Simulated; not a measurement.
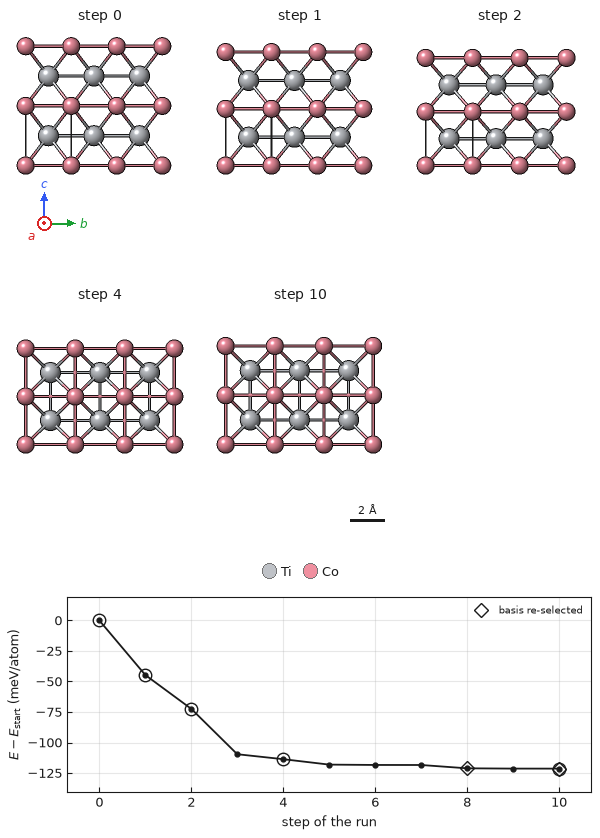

Frames of a relaxation of solid TiCo (built on the CuAu (L1_0)_123 type) (coarse preliminary run), marked on the history of the run. A ball-and-stick model of the cell of the calculation, repeated 1 × 3 × 2 with one cell outlined, seen along the a axis.

Case: CuAu (L1_0) type (P4/mmm, No. 123).

All numbers below come from DFT PBE, scalar-relativistic, plane waves, PAW.

Input file:
```yaml
crystal:
  lattice:
    - [2.7503080043, 0.0, 0.0]
    - [0.0, 2.7503080043, 0.0]
    - [0.0, 0.0, 3.6048679913]
  atoms:
    - { symbol: Ti, position: [0.5, 0.5, 0.5] }
    - { symbol: Co, position: [0.0, 0.0, 0.0] }
basis:
  ecutwfc: 420
kpoints:
  mp_grid: { grid: [6, 6, 6] }
hamiltonian:
  xc: pbe
scf:
  occupations: { method: gaussian, width: 0.1 }
  lower_state_search: "off"
output:
  forces: true
  stress: true
  eigenvalues: true
relax:
  adjacent_minimum: "off"
  f_tol: 0.04
  max_steps: 70
  cell: { stress_tol: 0.4 }
```

Run as
```bash
dft run input.yaml --threads 1 --pin off --max-ram 2560MiB --backend cpu --events-out ev --progress --plain --runs-dir out
```

Question: Describe the path.

Answer: The energy falls by 121 meV per atom in 8 accepted moves (10 points after the start). All forces vanish by symmetry, so only the cell relaxes. The pressure goes from −6.71 to 0.07 GPa. The SCF was repeated twice at an unchanged geometry on a basis and grid sized afresh for the cell, which shifted the energy by 2.7 meV per atom at most. The atoms keep their places relative to the cell (all moves are under 0.005 Å). Cell: a = b 2.750 → 2.970 Å (+8.0 %), c 3.605 → 2.978 Å (−17.4 %). Volume −3.7 %. Among the contacts that change: Co2–Co2 3.605 → 2.978 Å, Ti1–Ti1 3.605 → 2.978 Å, Co2–Co2 (another image) 2.750 → 2.970 Å, Ti1–Ti1 (another image) 2.750 → 2.970 Å. The space group (tolerance 0.01 Å) goes from P4/mmm (No. 123) to Pm-3m (No. 221). Energy changes below include the shifts from bases selected anew. From step 0 to 1: volume −3.6 %, energy −44.7 meV per atom. From step 1 to 2: volume −0.6 %, energy −27.7 meV per atom. From step 2 to 4: volume −0.6 %, energy −41.2 meV per atom. From step 4 to 10: volume +1.1 %, energy −7.7 meV per atom.

```tsv
step	E − E(0), meV/atom	pressure, GPa	volume, Å³/atom	note
0	0.00	-6.71	13.634	
1	-44.68	-0.77	13.150	
2	-72.41	0.37	13.076	
3	-109.57	0.62	13.065	
4	-113.64	1.10	12.992	
5	-118.08	-0.82	13.149	
6	-118.36	0.38	13.070	
7	-118.39	-0.03	13.098	
8	-121.11	0.56	13.098	same geometry, new basis
9	-121.34	0.06	13.134	
10	-121.36	0.07	13.134	same geometry, new basis
```

Limits of the set-up: the k-point mesh may be coarse for a cell with partly filled bands.

The PBE cell relaxation behind this (2 atoms in its input) took 31 s of wall time on one thread of Arm Neoverse N1, with a peak memory of 0.31 GiB. The host was shared with other jobs. The program was a development build.
